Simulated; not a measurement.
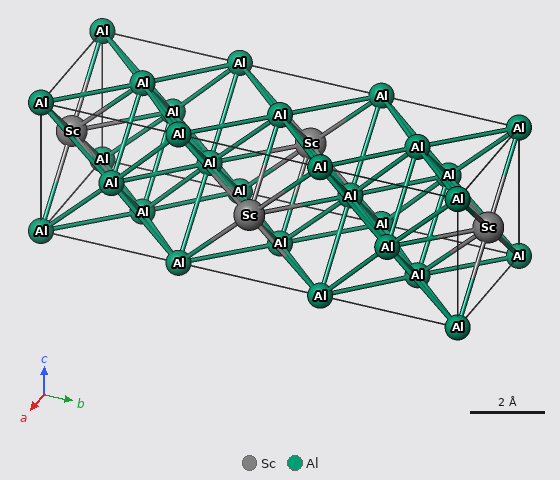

Phonons of solid ScAl5 (a generated structure), space group Cmmm (No. 65), at the zone centre. A ball-and-stick model of the conventional cell (2 times the calculation's cell), seen from a free direction. Lengths and directions refer to the drawn axes.

All numbers below come from DFT PBE, scalar-relativistic, plane waves, PAW.

Input file:
```yaml
crystal:
  lattice:
    - [2.045614792, -6.1911846574, 0.0]
    - [2.045614792, 6.1911846574, 0.0]
    - [0.0, 0.0, 4.0789114555]
  atoms:
    - { symbol: Sc, position: [0.5, 0.5, 0.5] }
    - { symbol: Al, position: [0.0, 0.0, 0.0] }
    - { symbol: Al, position: [0.3299930394, 0.6700069606, 0.0] }
    - { symbol: Al, position: [0.6700069606, 0.3299930394, 0.0] }
    - { symbol: Al, position: [0.8310105997, 0.1689894003, 0.5] }
    - { symbol: Al, position: [0.1689894003, 0.8310105997, 0.5] }
basis:
  ecutwfc: 420
kpoints:
  mp_grid: { grid: [10, 10, 10] }
hamiltonian:
  xc: pbe
scf:
  occupations: { method: fermi_dirac, width: 0.15 }
output:
  eigenvalues: true
phonons:
  method: dfpt
  eigenvectors: true
```

Command:
```bash
dft run input.yaml --threads 1 --pin off --max-ram 2560MiB --backend cpu --events-out ev --progress --plain --runs-dir out
```

The frequencies depend somewhat on the k-mesh and the smearing.

> List the optical modes.

The calculation's cell holds 6 atoms, so there are 15 optical modes, in 15 levels. The optical modes span 2B₃g + 2B₁g + 3B₂u + 3B₁u + 3B₃u + 2A_g. No level is unstable.

```tsv
level	symmetry	frequency (cm⁻¹)	activity
1	B₃g	169	Raman-active
2	B₁g	179	Raman-active
3	B₂u	184	infrared-active
4	B₁u	190	infrared-active
5	B₃u	192	infrared-active
6	B₃u	214	infrared-active
7	B₃g	220	Raman-active
8	B₂u	224	infrared-active
9	A_g	231	Raman-active
10	B₁u	266	infrared-active
11	B₂u	280	infrared-active
12	A_g	283	Raman-active
13	B₁g	290	Raman-active
14	B₃u	313	infrared-active
15	B₁u	317	infrared-active
```

In this calculation the crystal has no gap, so free carriers would screen its infrared response.

The modes drawn as arrows, 6 of the levels:

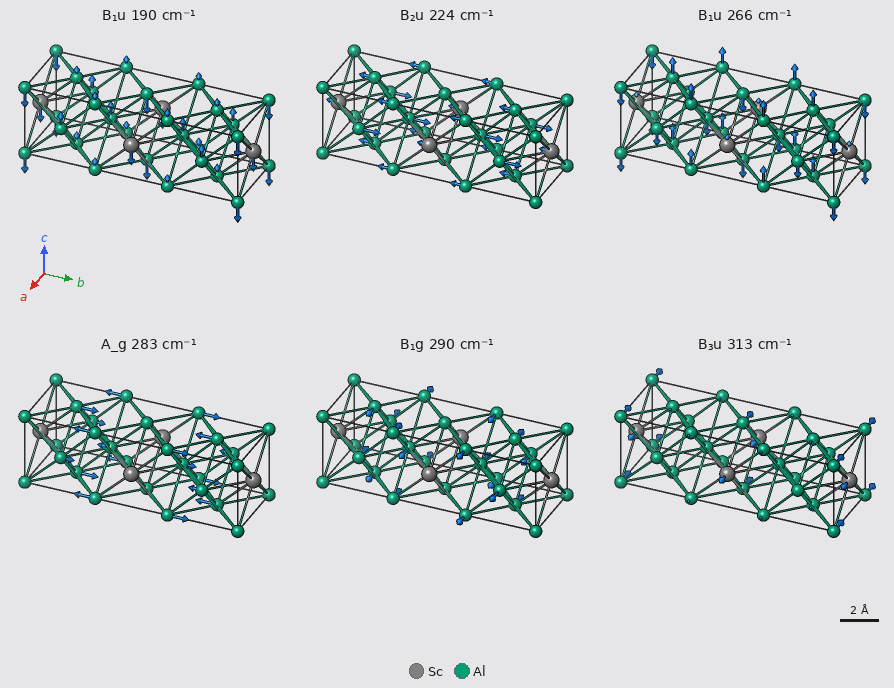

The PBE phonon run behind this took 11 min (wall time) on one thread of AMD EPYC (Zen 3), with a peak memory of 1.6 GiB. The host was shared with other jobs. The program was a development build.
